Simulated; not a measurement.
```
Cr
1.0
     3.44827    0.00000    0.00000
     0.00000    3.44827    0.00000
     0.00000    0.00000    3.44827
Cr
4
Direct
  0.00000 0.00000 0.00000
  0.50000 0.50000 0.00000
  0.50000 0.00000 0.50000
  0.00000 0.50000 0.50000
```

Space group Fm-3m; set up as Cr, fcc; a generated structure, not necessarily the stable one; changed on purpose from its base cell (volume × 0.88); computed pressure about 42 GPa in this cell; computed without spin polarisation.

All numbers below come from DFT, r2SCAN, plane waves (500 eV) with PAW, scalar-relativistic.

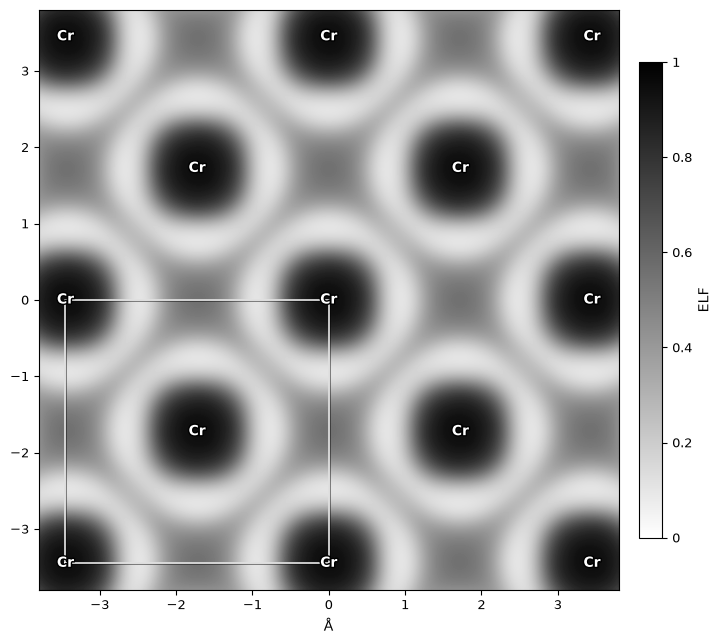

Cr. Electron localisation function on the (100) plane of the conventional cell.

In a PAW calculation such maps are meaningful between the atoms, not at the nuclei.

Read the bonding off the picture.

Atoms in the plane: Cr. Cr–Cr (2.44 Å): the ELF is about 0.25 at the midpoint; no shared electron pair shows on this line. The features right at Cr lie inside the PAW spheres, where the map follows smoothed inner orbitals and isn't to be read closely.

Does the calculation make it a metal, or give it a gap?

It has no gap at the Fermi level at this level of theory.

Time and hardware: the r2SCAN equation of state behind this took 6.3 s (wall time) on one thread of Intel Xeon Platinum 8259CL (Skylake/Cascade Lake). Command: `dft run input.yaml --threads 1 --pin off --max-ram 3584MiB --backend cpu --events-out ev --progress --plain --runs-dir out`. The host was shared, and the program was a development build.
